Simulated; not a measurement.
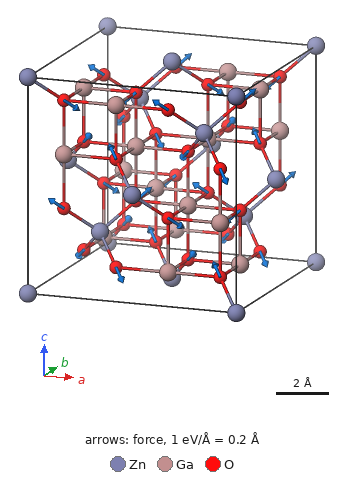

Starting geometry of a crystal of ZnGa2O4 (a generated structure, set up in Fd-3m) with the computed forces as blue arrows. Style: ball-and-stick. Shown: the conventional cell (4 times the calculation's cell), slightly off an axis. Lengths and directions refer to the drawn axes.

The start is a swapped structure.

Computed with an electronic-structure code, DFT, PAW plane waves, r2SCAN. Settings: plane-wave cutoff 500 eV; k-point mesh 6 × 6 × 6; occupations cold; smearing width 0.0179 eV; no spin polarisation; cell and atoms relaxed; force threshold 0.03 eV/Å; at most 40 steps.

### Is this structure relaxed? If not, where do the atoms go?

It isn't relaxed: the largest force vector, on O atoms, is 4.27 eV/Å. The atoms end up moving mostly along the starting forces (cosine between the two patterns 1.00). The largest moves relative to the cell, 0.15 Å, are those of O atoms. Zn and Ga stay in place. The volume changes by −19.8 %, with a = b = c 8.716 → 8.098 Å (−7.1 %). Near-neighbour distances that change, for instance: Ga–O 2.179 → 1.942 Å, O–Zn 1.887 → 1.902 Å. Bond angles that change, for instance: O–Ga–O 90.0° → 95.2°, O–Ga–O 90.0° → 84.8°, Ga–O–Ga 90.0° → 95.0°. The space group stays Fd-3m (No. 227). After 4 accepted moves (5 points after the start) the energy has fallen by 4.227 eV per cell of the calculation. With the target pressure of 20 GPa, the enthalpy E + pV changes by −8.315 eV per cell of the calculation. Largest force component: 2.5 eV/Å at the start, 0.0029 eV/Å at the end. The pressure goes from −20.03 to 20.04 GPa. The SCF was repeated once at an unchanged geometry on a basis and grid sized afresh for the cell, which shifted the energy by 25.8 meV per cell of the calculation at most.

Timing: the run behind this (14 atoms in its input) took 2.3 min on 2 threads of Intel Xeon Platinum 8488C (Sapphire Rapids), with a peak memory of 1 GiB. Launch command: `dft run input.yaml --threads 2 --pin off --max-ram 3584MiB --backend cpu --events-out ev --progress --plain --runs-dir out`. The host was shared, and the program was a development build.
